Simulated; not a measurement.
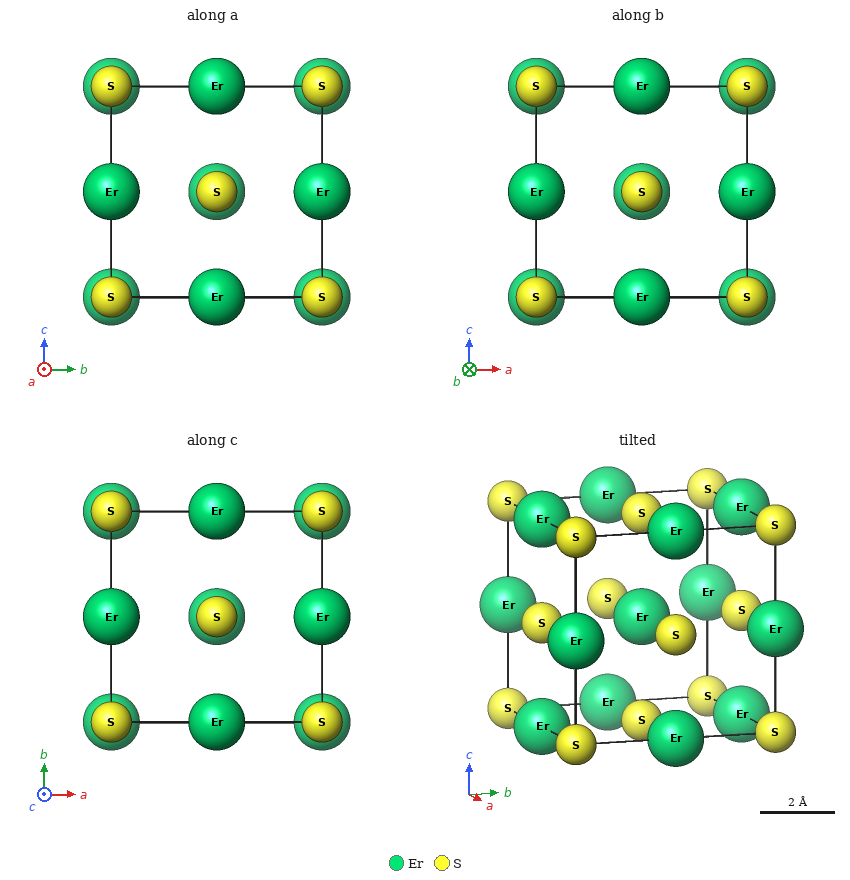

The structure above is drawn in spheres-only style and viewed along the a axis, along the b axis, along the c axis and slightly off an axis. The lines enclose the conventional unit cell; boundary atoms appear with their images.

Lattice parameters: a = 5.768 Å, b = 5.768 Å, c = 5.768 Å, α = 90.00°, β = 90.00°, γ = 90.00°.

Write down what is shown as a table of Wyckoff sites.

Answer. Space group Fm-3m (No. 225).
```
atom  site       x       y       z
  Er    4b  0.5000  0.0000  0.0000
   S    4a  0.0000  0.0000  0.0000
```

The initial geometry was a structure type known for this compound. Earlier steps of the study may have refined or changed the cell and positions. An electronic-structure calculation with the program was run on it.

Cost: a run of the PBE+U single point behind this (2 atoms in its input) needed 6.4 s of wall time on 2 threads of Arm Neoverse V2, with a peak memory of 0.39 GiB. The host was shared, and the program was a development build.
